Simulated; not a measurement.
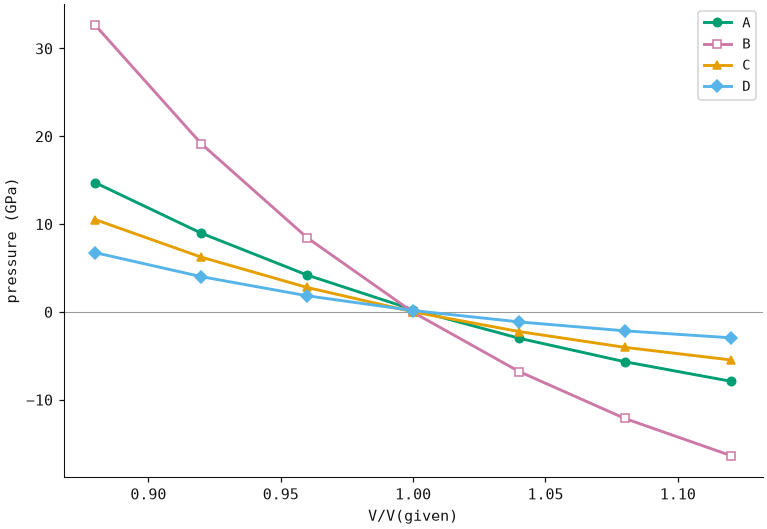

The plot gives the computed pressure against V/V(given), with one curve for each element, for Al, Hf, Ni and Tl (all in space group Pm-3m (No. 221)). The labels are replaced by letters.

Method: plane-wave DFT, scalar-relativistic PAW made under PBE with cores redone for the functional, no dispersion; the given relaxed cell is scaled uniformly, energy at zero smearing counts from the unscaled cell, pressure at the given Fermi-Dirac smearing is positive in compression. Level: LDA, no spin polarisation.

wave cutoff 420 eV; smearing width 0.1 eV.

Which letter stands for which compound?

Answer. A: Hf; B: Ni; C: Al; D: Tl.

Keep in mind: held non-magnetic: a magnetic state may lie lower (Ni).

Time and hardware: 28 timed runs behind this took 0.38 to 1.9 s of wall time each (median 1 s), on 2 threads of Arm Neoverse V1 or Arm Neoverse V2 (where recorded). Some hosts were shared with other jobs. The program was a development build.
